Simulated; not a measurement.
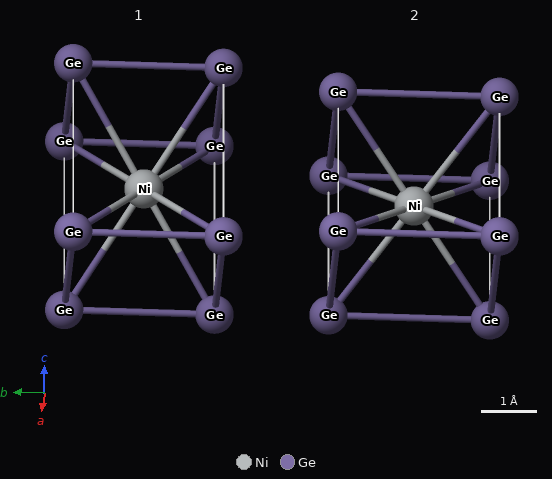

Two geometries of a crystal of NiGe (built on the CuAu (L1_0)_123 type) (coarse preliminary run), drawn at one scale. One is the start of a relaxation, the other its converged end. The picture is a ball-and-stick view of the cell of the calculation, seen from a free direction.

All numbers below come from an electronic-structure code, DFT PBE, scalar-relativistic, plane waves, PAW. Set-up: plane-wave cutoff 420 eV; k-point mesh 6 × 6 × 6; occupations gaussian; smearing width 0.1 eV; no spin polarisation; cell and atoms relaxed; force threshold 0.04 eV/Å; at most 70 steps.

Which of the two is the end point?

Structure 2 is the relaxed one. Case: CuAu (L1_0) type (P4/mmm, No. 123). No atom moves by more than 0.005 Å relative to the cell. Cell: a = b 2.756 → 2.959 Å (+7.4 %), c 3.613 → 2.993 Å (−17.2 %). Volume −4.5 %. Some distances before and after: Ge–Ge 2.756 → 2.959 Å, Ni–Ni 2.756 → 2.959 Å, Ge–Ni 2.657 → 2.572 Å. The space group, which depends on the tolerance, stays P4/mmm (No. 123). The energy falls by 58.8 meV per atom in 5 accepted moves (6 points after the start). All forces vanish by symmetry, so only the cell relaxes. Pressure: −5.44 GPa at the start and −0.09 GPa at the end. The SCF was repeated once at an unchanged geometry on a basis and grid sized afresh for the cell, which shifted the energy by 0.5 meV per atom at most. The run took of the order of 23 core-seconds on a shared host.

Limits of the set-up: the k-point mesh may be coarse for a cell with partly filled bands.
